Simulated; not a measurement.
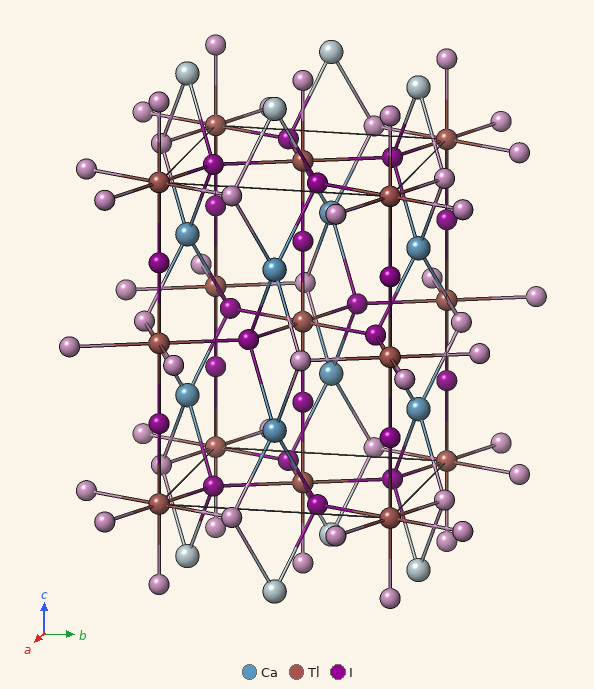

The image is a ball-and-stick drawing of a crystal, viewed slightly off an axis. The lines enclose the conventional unit cell; boundary atoms appear with their images. Bonds that leave the box are completed with the atoms at their other ends, in fainter colours.

CaTlI3, space group I4/mcm (No. 140), a = 8.64 Å, b = 8.64 Å, c = 12.06 Å, α = 90.00°, β = 90.00°, γ = 90.00°.

The calculation used an electronic-structure code, DFT, r2SCAN+rVV10, plane waves, PAW, with a 500 eV plane-wave basis, k-points about 0.17 Å⁻¹ apart, Fermi-Dirac smearing of 0.03 eV, no spin polarisation.

**Classify it as metallic or gapped, with the value.**

A semiconductor at this level, with a gap of 0.15 eV, indirect; the smallest direct gap is 0.20 eV.

**What is the computed pressure?**

The computed pressure is 0.0 GPa, close to zero.

The structure was taken from a structure type filled with these elements by a generator (whether the compound takes this form wasn't checked). Earlier steps of the study may have refined or changed the cell and positions. It was the input of a calculation with the program.

Timing: the r2SCAN+rVV10 single point behind this (10 atoms in its input) took 2.8 min of wall time on 4 threads of Intel Xeon at 2.5 GHz (Skylake/Cascade Lake), with a peak memory of 3.2 GiB. The host was shared, so the time is rough. The program was a development build.
